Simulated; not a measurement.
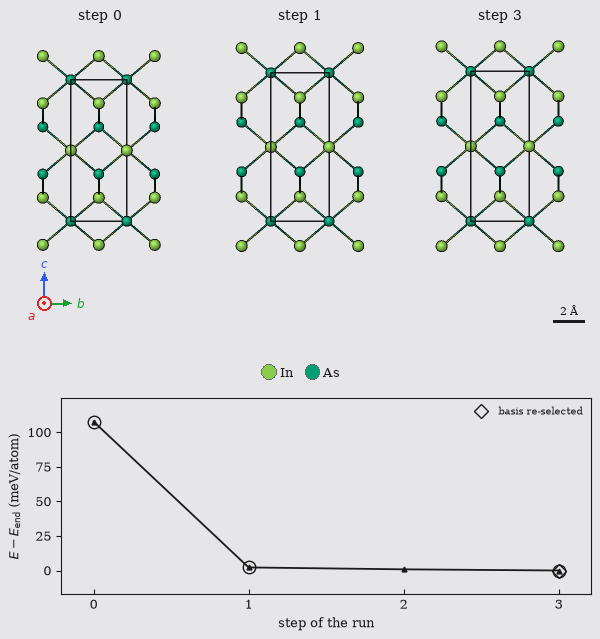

Frames of a relaxation of crystalline InAs (a generated structure, set up in P6_222) (coarse preliminary run), marked on the history of the run. A ball-and-stick model of the cell of the calculation, seen along the a axis.

Method: DFT PBE, scalar-relativistic, plane waves, PAW. (plane-wave cutoff 420 eV; k-point mesh 6 × 6 × 2; occupations gaussian; smearing width 0.1 eV; no spin polarisation; cell and atoms relaxed; force threshold 0.04 eV/Å; at most 70 steps)

### What happens along the run?

The energy falls by 108 meV per atom in 2 accepted moves (3 points after the start). All forces vanish by symmetry, so only the cell relaxes. Pressure: 10.98 GPa at the start and 0.23 GPa at the end. At 1 point the geometry stayed and the basis and grid were re-selected for the new cell (energy shift of 0.8 meV per atom at most each time). The atoms keep their places relative to the cell (all moves are under 0.005 Å). The volume changes by +15.1 %, with a = b 4.171 → 4.349 Å (+4.3 %), c 9.134 → 9.674 Å (+5.9 %). Near-neighbour distances that change, for instance: As–In 2.582 → 2.707 Å. The space group stays P6_222 (No. 180). From step 0 to 1: volume +13.6 %, energy −106 meV per atom. From step 1 to 3: volume +1.3 %, energy −2.2 meV per atom.

```json
{"step": "0", "E − E(0), meV/atom": "0.00", "pressure, GPa": "10.98", "volume, Å³/atom": "22.936", "note": ""}
{"step": "1", "E − E(0), meV/atom": "-105.52", "pressure, GPa": "0.99", "volume, Å³/atom": "26.061", "note": ""}
{"step": "2", "E − E(0), meV/atom": "-106.89", "pressure, GPa": "0.23", "volume, Å³/atom": "26.406", "note": ""}
{"step": "3", "E − E(0), meV/atom": "-107.74", "pressure, GPa": "0.23", "volume, Å³/atom": "26.406", "note": "same geometry, new basis"}
```

Time and hardware: the PBE cell relaxation behind this (6 atoms in its input) needed 33 s of wall time on one thread of Arm Neoverse V2, with a peak memory of 0.41 GiB. Launch command: `dft run input.yaml --threads 1 --pin off --max-ram 2560MiB --backend cpu --events-out ev --progress --plain --runs-dir out`. The host was shared, so the time is rough. The program was a development build.
